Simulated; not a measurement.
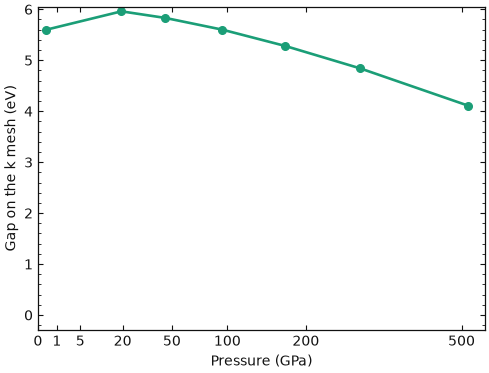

Smallest gap on the k mesh (the pressure axis goes as the square root).

System: rocksalt AlN, space group Fm-3m (No. 225), 2 atoms in the primitive cell; at the first point, cubic a = 4.038 Å, relaxed at zero pressure beforehand. The cell is squeezed uniformly and kept in this structure, whether or not it stays the stable one. Level of theory: r2SCAN, all-electron LAPW, no spin polarisation, no spin-orbit coupling, 15×15×15 k mesh, Fermi-Dirac smearing of 0.05 eV.

Question: How does the gap change along the series?

Answer: The gap first widens from 5.60 eV to 5.96 eV at 19 GPa, then narrows to 4.11 eV at 515 GPa.

| pressure | gap (eV) | V/V0 |
| --- | --- | --- |
| 0.2 GPa | 5.60 | 1.00 |
| 19 GPa | 5.96 | 0.94 |
| 45 GPa | 5.83 | 0.88 |
| 95 GPa | 5.60 | 0.80 |
| 171 GPa | 5.28 | 0.72 |
| 289 GPa | 4.84 | 0.64 |
| 515 GPa | 4.11 | 0.55 |

LDA, GGA and most meta-GGA functionals understate gaps. The usual form of AlN is wurtzite. A mesh with an odd division misses points of the zone boundary, where band edges can lie.

Timing: 7 timed runs behind this (inputs of 2 atoms) took 9.2 to 11 s of wall time each (median 10 s), on one thread of Intel Xeon Platinum 8488C (Sapphire Rapids). The hosts were shared, so the times are rough. The program was a development build.
